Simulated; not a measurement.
# What a change does: single-point calculation on Se

System: Se (P6₃/mmc, 2 atoms in the cell).
Method of run 1: DFT, HSE06, plane waves (420 eV) with PAW, scalar-relativistic, no spin polarisation.

The geometry comes from this level: PBE. Text and figures count atoms from 1; the logs count them from 0 in places.

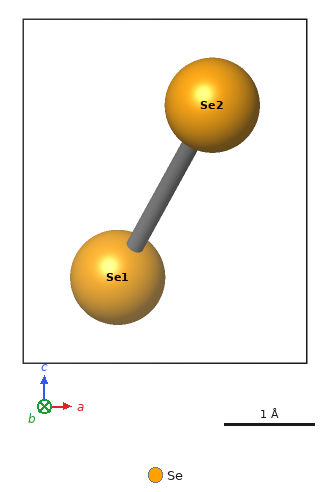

The input geometry (ball-and-stick view of the cell of the calculation, along the b axis; atoms are numbered from 1 in the order of the input).

### Input file, run 1
```yaml
crystal:
  lattice:
    - [3.6624839292, 0.0, 0.0]
    - [-1.8312419646, 3.1718041236, 0.0]
    - [0.0, 0.0, 3.8475617746]
  atoms:
    - { symbol: Se, position: [0.3333333333, 0.6666666667, 0.25] }
    - { symbol: Se, position: [0.6666666667, 0.3333333333, 0.75] }
hamiltonian:
  xc: hse06
  pseudopotentials:
    kind: paw
    paw:
      Se: "pseudopotentials/Se.paw"
basis:
  ecutwfc: 420
  fft_grid_basis: typed
kpoints:
  mp_grid: { grid: [5, 5, 4], shift: [0, 0, 0] }
magnetization:
  spin_polarized: false
scf:
  occupations: { method: fermi_dirac, width: 0.1 }
```

Command:
```bash
dft run input.yaml --threads 4 --pin off --max-ram 8192MiB --backend cpu --events-out ev --progress --plain --runs-dir out
```

Hardware: 4 threads of Arm Neoverse V2, 24 GiB of memory available, shared host.

### Output, shortened to warnings, some set-up lines, iterations and results (run 1)
```
Basis set: ecut = 420 eV, 877 PW (Γ)
Symmetry: 24 space group operations
k-points: 15 of 100
Initial density: superposition of atomic densities (neutral atoms: chi_scale 0, normalization atom), corrected by the library's trained network
[...]
SCF iter   1: F=—  HF=-10937.383799 eV  |F-HF|=—  |Δ(HF+E_count)|=         —  Δρ=2.35e-3  dr2=1.37e-3  ethr=1.77e-3  ⟨swp⟩=7.5  Hψ=1115  notcnv=0
SCF iter   2: F=—  HF=-10937.385234 eV  |F-HF|=—  |Δ(HF+E_count)|=   1.44e-3  Δρ=1.48e-3  dr2=5.72e-4  ethr=4.28e-6  ⟨swp⟩=3.9  Hψ=846  notcnv=0
SCF iter   3: F=—  HF=-10937.386059 eV  |F-HF|=—  |Δ(HF+E_count)|=   8.25e-4  Δρ=5.63e-4  dr2=1.22e-4  ethr=1.79e-6  ⟨swp⟩=3.0  Hψ=644  notcnv=0
SCF iter   4: F=—  HF=-10937.386172 eV  |F-HF|=—  |Δ(HF+E_count)|=   1.13e-4  Δρ=1.32e-4  dr2=6.68e-6  ethr=2.12e-8  ⟨swp⟩=2.3  Hψ=1207  notcnv=0
SCF iter   5: F=—  HF=-10937.386178 eV  |F-HF|=—  |Δ(HF+E_count)|=   6.04e-6  Δρ=2.10e-5  dr2=2.65e-7  ethr=2.09e-8  ⟨swp⟩=3.0  Hψ=652  notcnv=0
[... 13 lines ...]
SCF iter   3: F=—  HF=-10939.732748 eV  |F-HF|=—  |Δ(HF+E_count)|=   1.45e-7  Δρ=1.68e-5  dr2=1.52e-7  ethr=6.85e-10  ⟨swp⟩=3.0  Hψ=802  notcnv=0
SCF iter   4: F=—  HF=-10939.732748 eV  |F-HF|=—  |Δ(HF+E_count)|=   4.52e-7  Δρ=1.03e-5  dr2=2.06e-8  ethr=1.65e-10  ⟨swp⟩=3.4  Hψ=688  notcnv=0
SCF iter   5: F=—  HF=-10939.732748 eV  |F-HF|=—  |Δ(HF+E_count)|=   9.21e-8  Δρ=6.40e-6  dr2=1.36e-8  ethr=5.00e-11  ⟨swp⟩=3.0  Hψ=829  notcnv=0
SCF iter   6: F=-10939.732748 eV  HF=-10939.732748 eV  |F-HF|=1.22e-8  |Δ(HF+E_count)|=   5.21e-8  Δρ=2.38e-6  dr2=9.64e-9  ethr=1.97e-11  ⟨swp⟩=4.0  Hψ=930  notcnv=0
SCF 3 converged in 6 iterations: F = -10939.732748 eV  dr2 = 9.64e-9
hybrid outer 2: dexx = +3.442e-7 eV, tail = 7.91e-8 eV, Δε = 2.04e-3 eV (about 1.62e-4 eV left of the loop's levels)
hybrid SCF converged: 2 outer / 12 inner (+8 warm-up), last move |dexx| = 3.44e-7 eV, tail = 7.91e-8 eV
Stability not checked: this state was not tested for a lower state beside it, because the functional holds exact exchange (a hybrid, or Hartree-Fock), whose exchange loop this test does not read (fock_operator; see scf.lower_state_search)
Free energy (F): -10939.732748 eV
Frozen-core exchange: fock
Harris-Foulkes:  -10939.732748 eV  (|F-HF|=1.22e-8)
Internal energy: -10939.685600 eV  (E = F + TS)
E sigma→0 (E₀):  -10939.709174 eV
Entropy (-TS):   -0.047148 eV (-23.574 meV/atom)
Fermi energy:    9.611485 eV
--- Per-component energies (eV) ---
  E_band       = -832.751361
  E_kinetic    = 229.952621
  E_local      = -4436.420328  (includes V_loc(G=0)·N_el)
  E_nonlocal   = -1188.882877
  E_hartree    = 2208.765693
  E_xc         = -165.864001
  E_vxc        = -155.345654  (∫ρ·V_xc dr)
  E_exx        = -135.276303  (= α·E_x^exact, valence–valence)
  E_paw        = -3728.360176  (= ΣΔE_a)
  E_vpaw       = 570.967826  (= ΣTr[D̂ρ^β])
  E_aug_tail   = -0.001196  (compensation charges beyond the density's cutoff)
  E_ewald      = -3721.457072
  E_core_change = -2.141960  (= ΣΔE_core)
  E_smearing   = -0.047148  (= −TS)
  E_closure    = -0.000000  (closes the sum)
  Σ components = -10939.732748   (vs F -10939.732748, Δ=-1.82e-12)
  guard bands above this table: 1 of the run's 20 bands, where the rule asks 2: the bands that hold charge and the lowest empty level above them stay in the table. The solve was not asked for them (output.publish_guard_bands: true or output.eigenvalues: true publishes all)
```

Run 2 used a changed input.

### The two runs side by side

```tsv
quantity	run 1	run 2
outcome	converged	converged
free energy per atom (eV)	−5469.8664	−5468.6930
energy per atom, smearing taken to zero (eV)	−5469.8546	−5468.6801
SCF iterations	20	7
irreducible k-points	15	15
plane waves at Γ	877	877
```

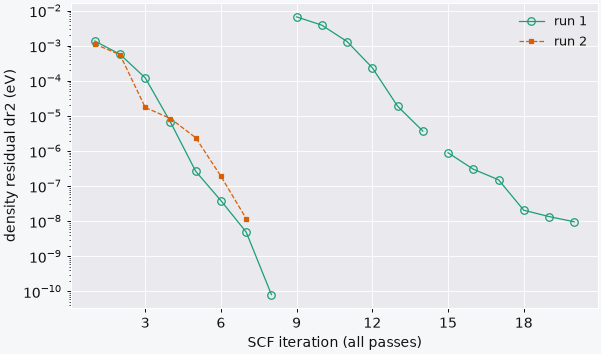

Convergence of the two runs: density residual dr2 against the SCF iteration. A break in a curve parts two SCF passes. Run 1 takes 20 iterations in all, and run 2 takes 7.

Which change of the input explains these differences?

The change (lines with − go, lines with + come):
```diff
-  xc: hse06
+  xc: pbe
```

The total energies belong to different methods, so their difference says nothing on which is more stable or more accurate. The functional changes from HSE06 to PBE. The SCF takes 7 iterations against 20.

### Output (run 2)
```
Engine: dft, aarch64-unknown-linux-gnu
Pseudopotentials: kind: paw
Pseudopotential: Se, paw, valence charge 16, recommended cutoff 420 eV (normal), [file]
Functional definition: PBE
  parameter kappa = 0.804
  parameter beta = 0.06672455060314922
  exchange = pbe_x(kappa = kappa, mu = beta*pi^2/3)
  correlation = pbe_c(beta = beta)
Crystal: 2 atoms, lattice volume = 44.696 Å³
Basis set: ecut = 420 eV, 877 PW (Γ)
Bands: 20, of which v1, the nominal top of the filled ones, is band 16 counted from 1 (15 counted from 0)
Symmetry: 24 space group operations
Space group: P63/mmc (ITA 194), of the structure as read, at distance tolerance 3.5e-5 Å
k-points: 15 of 100
Non-local potential: Se, projectors of the file, l = 0: 2, l = 1: 2, l = 2: 3, l = 3: 1
PAW form: soft (Blöchl's): semilocal exchange-correlation on the pseudo side does not see the compensation charge
PAW one-centre angular grid: Se, 590 points (default); XC on 64 Gauss nodes
Initial density: superposition of atomic densities (neutral atoms: chi_scale 0, normalization atom), corrected by the library's trained network
Initial wavefunctions: pseudopotential atomic-orbital guess
Functional: x = pbe(κ = 0.804, μ = 0.2195149727645171), c = pbe(β = 0.06672455060314922)
SCF iter   1: F=—  HF=-10937.383945 eV  |F-HF|=—  |Δ(HF+E_count)|=         —  Δρ=2.31e-3  dr2=1.12e-3  ethr=1.77e-3  ⟨swp⟩=5.2  Hψ=1343  notcnv=0
preconditioner: auto → Kerker (q_TF=auto, 2.581 Å⁻¹)  [metal: Δε(μ)=0.114 eV  Ē_g=10.917 eV  σ=0.100 eV  W_gap=0.27  n_scr=20 (ndim 8)  ℏωp=19.2 eV  f_vac=0.009  D(μ)=1.68/eV (n_scr^D=20)]
SCF iter   2: F=—  HF=-10937.385105 eV  |F-HF|=—  |Δ(HF+E_count)|=   1.16e-3  Δρ=1.48e-3  dr2=5.57e-4  ethr=3.49e-6  ⟨swp⟩=2.5  Hψ=620  notcnv=0
SCF iter   3: F=—  HF=-10937.386101 eV  |F-HF|=—  |Δ(HF+E_count)|=   9.97e-4  Δρ=2.21e-4  dr2=1.75e-5  ethr=1.74e-6  ⟨swp⟩=2.0  Hψ=542  notcnv=0
SCF iter   4: F=—  HF=-10937.386045 eV  |F-HF|=—  |Δ(HF+E_count)|=   5.66e-5  Δρ=1.56e-4  dr2=8.44e-6  ethr=5.48e-8  ⟨swp⟩=2.0  Hψ=543  notcnv=0
SCF iter   5: F=—  HF=-10937.386050 eV  |F-HF|=—  |Δ(HF+E_count)|=   5.32e-6  Δρ=6.26e-5  dr2=2.40e-6  ethr=2.64e-8  ⟨swp⟩=2.0  Hψ=543  notcnv=0
SCF iter   6: F=—  HF=-10937.386050 eV  |F-HF|=—  |Δ(HF+E_count)|=   7.10e-8  Δρ=1.67e-5  dr2=1.91e-7  ethr=7.50e-9  ⟨swp⟩=2.0  Hψ=543  notcnv=0
SCF iter   7: F=-10937.386050 eV  HF=-10937.386050 eV  |F-HF|=1.36e-9  |Δ(HF+E_count)|=   8.14e-8  Δρ=4.30e-6  dr2=1.19e-8  ethr=3.13e-10  ⟨swp⟩=2.9  Hψ=705  notcnv=0
SCF 1 converged in 7 iterations: F = -10937.386050 eV  dr2 = 1.19e-8
  greatest PAW one-centre occupation: 1.000 electrons in one spin orbital (limit 2), on the Se atom at site 1 (counted from 0), in its partial waves of l = 2
SCF converged after 7 iterations
Free energy (F): -10937.386050 eV
Harris-Foulkes:  -10937.386050 eV  (|F-HF|=1.36e-9)
Internal energy: -10937.334301 eV  (E = F + TS)
E sigma→0 (E₀):  -10937.360176 eV
Entropy (-TS):   -0.051749 eV (-25.875 meV/atom)
Fermi energy:    9.758389 eV
--- Per-component energies (eV) ---
  E_band       = -732.654604
  E_kinetic    = 232.894932
  E_local      = -4441.751938  (includes V_loc(G=0)·N_el)
  E_nonlocal   = -1188.092207
  E_hartree    = 2212.310848
  E_xc         = -206.727206
  E_vxc        = -194.137402  (∫ρ·V_xc dr)
  E_paw        = -3824.510467  (= ΣΔE_a)
  E_vpaw       = 433.806201  (= ΣTr[D̂ρ^β])
  E_aug_tail   = -0.001191  (compensation charges beyond the density's cutoff)
  E_ewald      = -3721.457072
  E_smearing   = -0.051749  (= −TS)
  E_closure    = -0.000000  (closes the sum)
  Σ components = -10937.386050   (vs F -10937.386050, Δ=0.00e0)
```

Of two timed runs behind this (inputs of 2 atoms), the shorter needed 0.28 s of wall time and the longer 3.5 s, on 4 threads of Arm Neoverse V2. The machines were shared, and the program was a development build.
